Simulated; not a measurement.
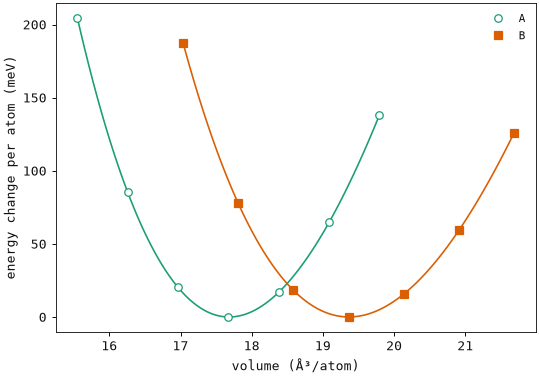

The figure compares two calculations of the energy against volume, each curve from its own zero. The first is for Ta, space group P6_3/mmc (No. 194).

The cell holds 2 atoms.

Computed with an electronic-structure code: plane-wave DFT, scalar-relativistic PAW made under PBE with cores redone for the functional, no dispersion; the given relaxed cell is scaled uniformly, energy at zero smearing counts from the unscaled cell, pressure at the given Fermi-Dirac smearing is positive in compression. Level: BLYP, no spin polarisation.

| setting | value |
| --- | --- |
| wave cutoff | 420 eV |
| smearing width | 0.1 eV |
| k mesh | 14×14×7 |

In the second, the level changes from BLYP to LDA, each curve being scaled from that level's own relaxed cell.

Which of A and B is the second calculation, and what did the change do?

Answer. A. The equilibrium volume falls from 19.36 to 17.68 Å³/atom (−8.7 %) and the bulk modulus rises from 174 to 209 GPa (+20 %). As usual, the local density approximation binds more tightly than this gradient-corrected functional.

V0 and the bulk modulus come from third-order Birch–Murnaghan fits.

Time and hardware: 14 timed runs behind this (inputs of 2 atoms) needed 1.1 to 2.1 s of wall time each (median 1.7 s), on 2 threads of Arm Neoverse V2. The hosts were shared, so the times are rough. The program was a development build.
